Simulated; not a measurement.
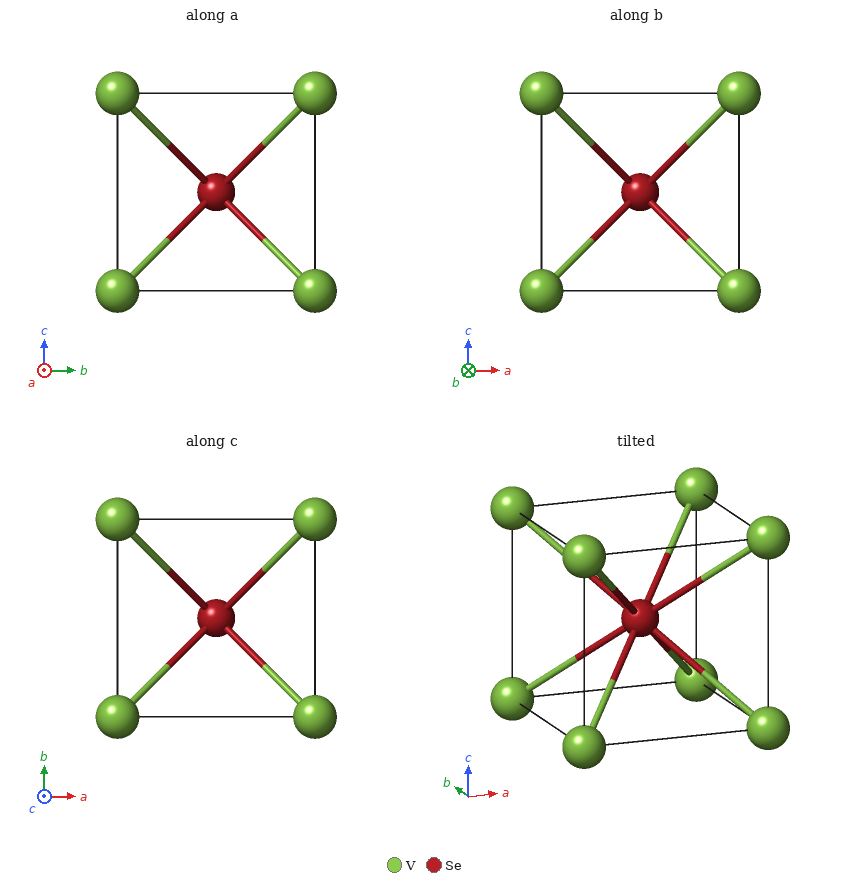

An orthographic ball-and-stick view of the structure, along the a axis, along the b axis, along the c axis and slightly off an axis. The edges of the conventional unit cell are marked.

Lattice parameters: a = 3.1092 Å, b = 3.1092 Å, c = 3.1092 Å, α = 90.000°, β = 90.000°, γ = 90.000°.

**Give the atomic positions as a CIF with its space group and independent sites.**

```cif
data_structure
_symmetry_space_group_name_H-M 'P m -3 m'
_symmetry_Int_Tables_number 221
_cell_length_a 3.1092
_cell_length_b 3.1092
_cell_length_c 3.1092
_cell_angle_alpha 90.000
_cell_angle_beta 90.000
_cell_angle_gamma 90.000
_cell_volume 30.06
loop_
_atom_site_label
_atom_site_type_symbol
_atom_site_symmetry_multiplicity
_atom_site_Wyckoff_symbol
_atom_site_fract_x
_atom_site_fract_y
_atom_site_fract_z
_atom_site_occupancy
V1 V 1 a 0.0000 0.0000 0.0000 1
Se1 Se 1 b 0.5000 0.5000 0.5000 1
```

The cell started as a structure type filled with these elements by a generator (whether the compound takes this form wasn't checked). Earlier steps of the study may have refined or changed the cell and positions. It was set up as input for a calculation with the program.

The PBE+U single point behind this (2 atoms in its input) was stopped at its time limit after 7.3 min of wall time on 2 threads (processor not recorded). The program was a development build.
